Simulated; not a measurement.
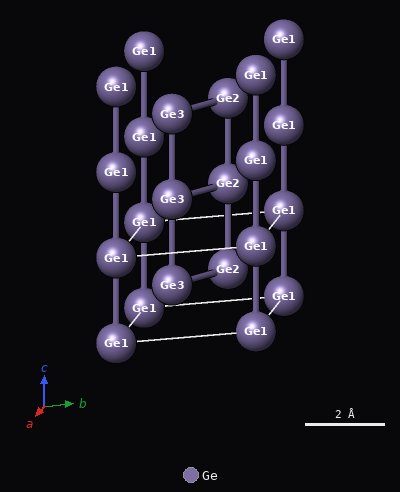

Figure 1. The input geometry (ball-and-stick view of the cell of the calculation, repeated 1 × 1 × 3, seen slightly off an axis; atoms are numbered from 1 in the order of the input). An atom can appear more than once, as a periodic image.

**Geometry relaxation of Ge**

System: Ge (P6/mmm, 3 atoms in the cell).
Method: DFT, LDA, all-electron LAPW, scalar-relativistic, no spin polarisation.

It belongs to a series of runs on one base structure; here: omega relaxed under pressure, LAPW. Figures and captions count atoms from 1; the log counts them from 0 in places.

**Log**
```
The last accepted step is kept in [file] (removed where the run ends without a failure and the disk answers)
LAPW: plane waves up to 11.374 Å⁻¹, error target 5.0e-4 eV per atom; small_component_spin mean_spin; Ge in spheres of 1.054 Å, 22 of its electrons in bands, Dirac shells [] (how accurate: hamiltonian.pseudopotentials.lapw.basis_error, Limitations)
Engine: dft, aarch64-unknown-linux-gnu
Pseudopotentials: kind: all_electron
Pseudopotential: Ge, LAPW, valence charge 22, lapw/all_electron/scalar/gaussian/Ge, Koelling and Harmon's equation, gaussian nucleus
Functional definition: SPW92
  exchange = slater_x
  correlation = pw_c
Crystal: 3 atoms, lattice volume = 27.556 Å³
Basis set: ecut = 492.85397416688596 eV, 669 PW (Γ), exchange–correlation at level 2
Bands: 40, of which v1, the nominal top of the filled ones, is band 33 counted from 1 (32 counted from 0)
Symmetry: 24 space group operations
Space group: P6/mmm (ITA 191), of the structure as read, at distance tolerance 3.0e-5 Å
k-points: 98 of 1300
Non-local potential: Ge, projectors of the file, none
Initial density: superposition of atomic densities (chi_scale 0.1, normalization cell)
Initial wavefunctions: plane waves of lowest kinetic energy (no species holds an atomic orbital)
Functional: x = slater, c = lda
iter 1 solved again at ethr=1.28e-4 eV; its pass at ethr=1.00e-1 eV (dr2=8.44e-2 eV) is discarded
SCF iter   1: F=—  HF=-171100.217125 eV  |F-HF|=—  |Δ(HF+E_count)|=         —  Δρ=2.58e-2  dr2=8.47e-2  ethr=1.28e-4  ⟨swp⟩=3.0  Hψ=25524  notcnv=0
preconditioner: auto → none  [metal: Δε(μ)=0.081 eV  Ē_g=28.224 eV  σ=0.100 eV  W_gap=0.19  n_scr=8 (ndim 8)  ℏωp=45.8 eV  f_vac=0.000  D(μ)=0.74/eV (n_scr^D=6)  sad-step TF]
SCF iter   2: F=—  HF=-171100.037951 eV  |F-HF|=—  |Δ(HF+E_count)|=   1.79e-1  Δρ=1.48e-2  dr2=3.60e-2  ethr=1.28e-4  ⟨swp⟩=2.0  Hψ=11106  notcnv=0
SCF iter   3: F=—  HF=-171100.008861 eV  |F-HF|=—  |Δ(HF+E_count)|=   2.91e-2  Δρ=6.53e-3  dr2=4.78e-3  ethr=5.45e-5  ⟨swp⟩=2.0  Hψ=10678  notcnv=0
SCF iter   4: F=—  HF=-171100.004792 eV  |F-HF|=—  |Δ(HF+E_count)|=   4.07e-3  Δρ=1.67e-3  dr2=6.63e-4  ethr=7.24e-6  ⟨swp⟩=2.7  Hψ=10745  notcnv=0
iter 5 solved again at ethr=6.26e-8 eV; its pass at ethr=1.00e-6 eV (dr2=4.13e-5 eV) is discarded
SCF iter   5: F=—  HF=-171100.004370 eV  |F-HF|=—  |Δ(HF+E_count)|=   4.22e-4  Δρ=5.95e-4  dr2=4.14e-5  ethr=6.26e-8  ⟨swp⟩=2.0  Hψ=18825  notcnv=0
SCF iter   6: F=—  HF=-171100.004360 eV  |F-HF|=—  |Δ(HF+E_count)|=   1.01e-5  Δρ=1.28e-4  dr2=2.80e-6  ethr=6.26e-8  ⟨swp⟩=2.0  Hψ=10661  notcnv=0
SCF iter   7: F=-171100.004359 eV  HF=-171100.004359 eV  |F-HF|=7.80e-9  |Δ(HF+E_count)|=   8.30e-7  Δρ=1.23e-5  dr2=1.98e-8  ethr=4.24e-9  ⟨swp⟩=2.1  Hψ=10675  notcnv=0
SCF 1 converged in 7 iterations: F = -171100.004359 eV  dr2 = 1.98e-8
relax step   1: F+E_penalty+E_count = -171100.00435923 eV  Δ(F+E_penalty+E_count) = +0.000e0 eV  max|allowed force component| = 2.159e-17 eV/Å  Δτ_max = 0.0000 Å  P = +240.188 GPa  Ω = 27.556 Å³  (7 SCF iters, accepted)
Crystal: 3 atoms, lattice volume = 27.564 Å³
Basis set: ecut = 492.7652267751012 eV, 669 PW (Γ), exchange–correlation at level 2
Initial density: handed on by an earlier stage of this run
Initial wavefunctions: those handed on with the density
iter 1 solved again at ethr=1.93e-10 eV; its pass at ethr=1.00e-1 eV (dr2=1.27e-7 eV) is discarded
SCF iter   1: F=—  HF=-171100.015514 eV  |F-HF|=—  |Δ(HF+E_count)|=         —  Δρ=1.34e-5  dr2=2.99e-8  ethr=1.93e-10  ⟨swp⟩=4.9  Hψ=21118  notcnv=0
preconditioner: auto → none  [metal: Δε(μ)=0.098 eV  Ē_g=28.823 eV  σ=0.100 eV  W_gap=0.24  n_scr=8 (ndim 8)  ℏωp=45.8 eV  f_vac=0.000  D(μ)=0.72/eV (n_scr^D=6)]
SCF iter   2: F=-171100.015514 eV  HF=-171100.015514 eV  |F-HF|=5.47e-9  |Δ(HF+E_count)|=   2.74e-8  Δρ=5.79e-6  dr2=4.28e-9  ethr=4.54e-11  ⟨swp⟩=2.1  Hψ=10667  notcnv=0
SCF 2 converged in 2 iterations: F = -171100.015514 eV  dr2 = 4.28e-9
relax step   2: F+E_penalty+E_count = -171100.01551423 eV  Δ(F+E_penalty+E_count) = -1.116e-2 eV  max|allowed force component| = 4.934e-17 eV/Å  Δτ_max = 0.0000 Å  P = +239.942 GPa  Ω = 27.564 Å³  (2 SCF iters, accepted)
iter 1 solved again at ethr=6.48e-12 eV; its pass at ethr=1.00e-1 eV (dr2=4.28e-9 eV) is discarded
SCF iter   1: F=—  HF=-171100.015514 eV  |F-HF|=—  |Δ(HF+E_count)|=         —  Δρ=5.86e-6  dr2=4.28e-9  ethr=6.48e-12  ⟨swp⟩=3.0  Hψ=17818  notcnv=0
SCF iter   2: F=-171100.015514 eV  HF=-171100.015514 eV  |F-HF|=4.66e-10  |Δ(HF+E_count)|=   2.62e-9  Δρ=2.77e-6  dr2=8.77e-10  ethr=6.48e-12  ⟨swp⟩=2.0  Hψ=10661  notcnv=0
SCF 3 converged in 2 iterations: F = -171100.015514 eV  dr2 = 8.77e-10
relax step   3: F+E_penalty+E_count = -171100.01551418 eV  Δ(F+E_penalty+E_count) = +5.009e-8 eV  max|allowed force component| = 5.397e-17 eV/Å  Δτ_max = 0.0000 Å  P = +239.942 GPa  Ω = 27.564 Å³  stress off target by 6.06e-2 GPa  SCF on the basis re-selected at this cell (its energy is not comparable with the rows above)  (2 SCF iters)
```

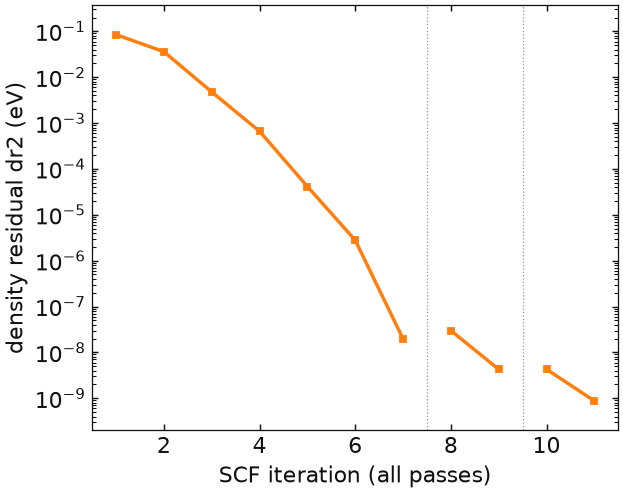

Figure 2. Convergence of the self-consistent field: density residual dr2 against the SCF iteration. The dotted lines part the SCF passes of the relaxation: geometry steps, rejected trials and re-solves on a re-selected basis. The passes take 7, 2 and 2 iterations.

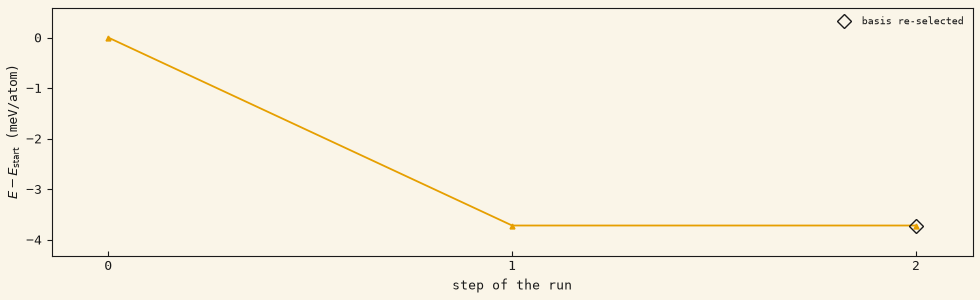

Figure 3. Progress of the relaxation, step by step (the first geometry is step 0 here and step 1 in the log). The atoms keep their places (all moves are under 0.005 Å). The lattice vectors keep their values. The space group stays P6/mmm (No. 191). The energy falls by 3.7 meV per atom in 1 geometry step. All forces vanish by symmetry, so only the cell relaxes. Pressure: 240.19 GPa at the start and 239.94 GPa at the end. A last SCF at the same geometry on a re-selected plane-wave basis shifts the energy by next to nothing (0.0 meV per atom). (Atoms are counted from 1 in the order of the input.)

```
basis re-selected at this cell: Δ(F+E_penalty+E_count) = +5.009e-8 eV, ΔP = +0.000 GPa vs the last step (what re-selecting the basis moved, after the strain that the cell walked since its last selection, with what the two solves' SCF thresholds leave and, on support functions, any second-order correction that the steps lacked; it is no measure of the basis error at this ecutwfc). This SCF's stress stands 6.06e-2 GPa from its target on what of the cell is left free (relax.cell.stress_tol is 1.20e-1 GPa) and its largest allowed force component is 5.40e-17 eV/Å (relax.f_tol is 5.00e-3 eV/Å): within both
SCF converged after 2 iterations
Free energy (F): -171100.015514 eV
Harris-Foulkes:  -171100.015514 eV  (|F-HF|=4.66e-10)
Internal energy: -171099.990978 eV  (E = F + TS)
E sigma→0 (E₀):  -171100.003246 eV
Entropy (-TS):   -0.024536 eV (-8.179 meV/atom)
Fermi energy:    29.743290 eV
--- Per-component energies (eV) ---
  E_band       = -1923.705895
  E_kinetic    = 174745.899089
  E_xc         = -6295.413012
  E_electrostatic = -339550.477054  (all electrons and nuclei)
  E_smearing   = -0.024536  (= −TS)
  E_closure    = 0.000000  (closes the sum)
  E_atoms      = -171095.915267  (free atoms, spherical and without spin; not in F)
  Σ components = -171100.015514   (vs F -171100.015514, Δ=0.00e0)
  Basis errors (estimates in eV, not in F): energy 1.5e-4 per atom: plane waves 1.5e-4 (8.0e-5 summed), levels above the bands 1.7e-22, relativity 1.4e-8, radial functions 5.7e-6, core shells 2.0e-10; eigenvalues (radial functions only) 1.5e-7; not estimated: angular momenta, meshes, grids; target (lapw.basis_error) 5.0e-4; muffin-tin radii Ge 1.054 Å
--- Forces (eV/Å), atoms counted from 1 ---
  atom   1  Ge     0.00000000     0.00000000     0.00000000
  atom   2  Ge     0.00000000     0.00000000     0.00000000
  atom   3  Ge     0.00000000    -0.00000000    -0.00000000
  max |Σ_I F_I| component: 1.39e-17 eV/Å
--- Stress (GPa, compression-positive) ---
      239.939449      -0.000000       0.000000
       -0.000000     239.939449      -0.000000
        0.000000      -0.000000     239.948249
  P = ⅓ Tr σ = 239.9424 GPa (2399.424 kbar)
--- Band table (eV; the first three rows and the last of 98) ---
  k-point 0: bands = ["-134.3675", "-134.3611", "-134.3533", "-82.0692", "-82.0692", "-82.0355", "-82.0355", "-82.0178", "-82.0076", "-82.0076", "-81.9856", "-81.9775", "2.6983", "3.1256", "3.2305", "3.3017", "3.3017", "3.4856", "3.4856", "3.4970", "3.4970", "3.6341", "3.6341", "3.6356", "3.6356", "4.0120", "4.0120", "7.9018", "22.6233", "22.6233", "22.6871", "22.6871", "23.4994", "23.6977", "36.4103", "41.4306", "48.6841", "48.6841", "49.9786", "50.0737"]
  k-point 1: bands = ["-134.3671", "-134.3609", "-134.3530", "-82.0689", "-82.0689", "-82.0349", "-82.0349", "-82.0208", "-82.0077", "-82.0077", "-81.9886", "-81.9804", "2.7468", "3.1720", "3.2865", "3.3038", "3.3038", "3.4259", "3.4259", "3.4485", "3.4485", "3.6563", "3.6563", "3.6729", "3.6729", "3.9972", "3.9972", "8.0851", "22.8075", "22.8075", "22.8870", "22.8870", "23.6383", "23.8317", "33.9465", "44.1275", "47.4301", "47.6617", "47.6617", "48.0626"]
  k-point 2: bands = ["-134.3661", "-134.3603", "-134.3522", "-82.0682", "-82.0682", "-82.0333", "-82.0333", "-82.0289", "-82.0080", "-82.0080", "-81.9970", "-81.9885", "2.8804", "3.2846", "3.2846", "3.2985", "3.3357", "3.3357", "3.3482", "3.3482", "3.4425", "3.6781", "3.6781", "3.7274", "3.7274", "3.9630", "3.9630", "8.6409", "23.3514", "23.3514", "23.4805", "23.4805", "24.0570", "24.2360", "30.2238", "43.9025", "44.0124", "44.0124", "44.4061", "44.4061"]
  k-point 97: bands = ["-134.3577", "-134.3553", "-134.3537", "-82.0798", "-82.0582", "-82.0423", "-82.0385", "-82.0358", "-82.0342", "-82.0196", "-82.0184", "-82.0070", "2.9313", "2.9820", "3.1760", "3.1866", "3.2547", "3.2655", "3.3356", "3.3969", "3.5552", "3.6712", "3.6787", "4.0097", "4.0231", "4.1143", "4.1471", "18.4872", "19.7292", "20.2446", "21.5031", "22.6120", "23.1593", "31.9801", "33.0423", "34.8326", "35.8581", "37.3438", "38.9925", "45.5116"]
--- Relaxed structure (2 steps of the walk, 2 accepted, 1 SCFs on fresh bases) ---
  F+E_penalty+E_count = -171100.01551418 eV   max|allowed force component| = 5.397e-17 eV/Å   (the final SCF, on the basis selected at the relaxed cell)
  cell:  # Å, volume = 27.5636 Å³
    - [3.764817873469519, 5.773955384189838e-11, 1.6002465907607152e-34]
    - [-1.8824089367847632, 3.2604279190174417, -9.733550703917213e-35]
    - [9.544281210037727e-35, -1.1930351512547159e-35, 2.245523672166043]
  atoms:
    - { symbol: Ge, position: [6.197233753403169e-36, 1.0255969493828766e-36, -5.584474390694574e-37] }
    - { symbol: Ge, position: [0.33333333333333326, 0.6666666666666664, 0.5] }
    - { symbol: Ge, position: [0.6666666666666666, 0.33333333333333326, 0.5] }
```

**Trajectory as extended XYZ (Å, eV, eV/Å), 3 frames, from step=1 to step=3**
```
3
Lattice="3.7645 0.0000 0.0000 -1.8823 3.2602 0.0000 0.0000 0.0000 2.2453" Properties=species:S:1:pos:R:3:forces:R:3 step=1 energy=-171100.00436 pressure_GPa=240.19
Ge    0.0000    0.0000    0.0000    0.0000   0.0000   0.0000
Ge    0.0000    2.1735    1.1226    0.0000   0.0000   0.0000
Ge    1.8823    1.0867    1.1226    0.0000   0.0000   0.0000
3
Lattice="3.7648 0.0000 0.0000 -1.8824 3.2604 0.0000 0.0000 0.0000 2.2455" Properties=species:S:1:pos:R:3:forces:R:3 step=2 energy=-171100.01551 pressure_GPa=239.94
Ge    0.0000    0.0000    0.0000    0.0000   0.0000   0.0000
Ge    0.0000    2.1736    1.1228    0.0000   0.0000   0.0000
Ge    1.8824    1.0868    1.1228    0.0000   0.0000   0.0000
3
Lattice="3.7648 0.0000 0.0000 -1.8824 3.2604 0.0000 0.0000 0.0000 2.2455" Properties=species:S:1:pos:R:3:forces:R:3 step=3 energy=-171100.01551 pressure_GPa=239.94
Ge    0.0000    0.0000    0.0000    0.0000   0.0000   0.0000
Ge    0.0000    2.1736    1.1228    0.0000   0.0000   0.0000
Ge    1.8824    1.0868    1.1228    0.0000   0.0000   0.0000
```

This output came from the following input.

**Input file**
```yaml
crystal:
  lattice:
    - [3.7645290262, 0.0, 0.0]
    - [-1.8822645132, 3.26017777, 0.0]
    - [0.0, 0.0, 2.2452616901]
  atoms:
    - { symbol: Ge, position: [0.0, 0.0, 0.0] }
    - { symbol: Ge, position: [0.3333333333, 0.6666666667, 0.5] }
    - { symbol: Ge, position: [0.6666666667, 0.3333333333, 0.5] }
kpoints:
  mp_grid: { grid: [10, 10, 13] }
scf:
  occupations: { method: fermi_dirac, width: 0.1 }
hamiltonian:
  xc: lda
  pseudopotentials: { kind: all_electron, lapw: { basis_error: 0.0005 } }
output:
  forces: true
  stress: true
  eigenvalues: true
relax:
  f_tol: 0.005
  max_steps: 12
  cell: { p_target: 240.0, stress_tol: 0.12 }
```

Command:
```bash
dft run input.yaml --threads 1 --pin off --max-ram 3584MiB --backend cpu --events-out ev --progress --plain --runs-dir out
```

**Results in brief**

- outcome: converged
- space group (tolerance 0.01 Å): P6/mmm (191)
- electrons in bands: 66
- free energy: −171100.0155 eV
- Fermi energy: 29.743 eV
- pressure: 239.94 GPa
- final volume: 27.56 Å³
- largest force (length of the vector) at the end: under 0.001 eV/Å
- final cell: a = 3.765 Å, b = 3.765 Å, c = 2.246 Å, α = 90.00°, β = 90.00°, γ = 120.00°
- hardware: 1 thread of Arm Neoverse V2, 112 GiB of memory available, shared host
- wall time: 1.9 min
- peak memory: 0.68 GiB

**Remarks**

The cell was relaxed to the target pressure of the input; what is minimised is then the enthalpy E + pV.
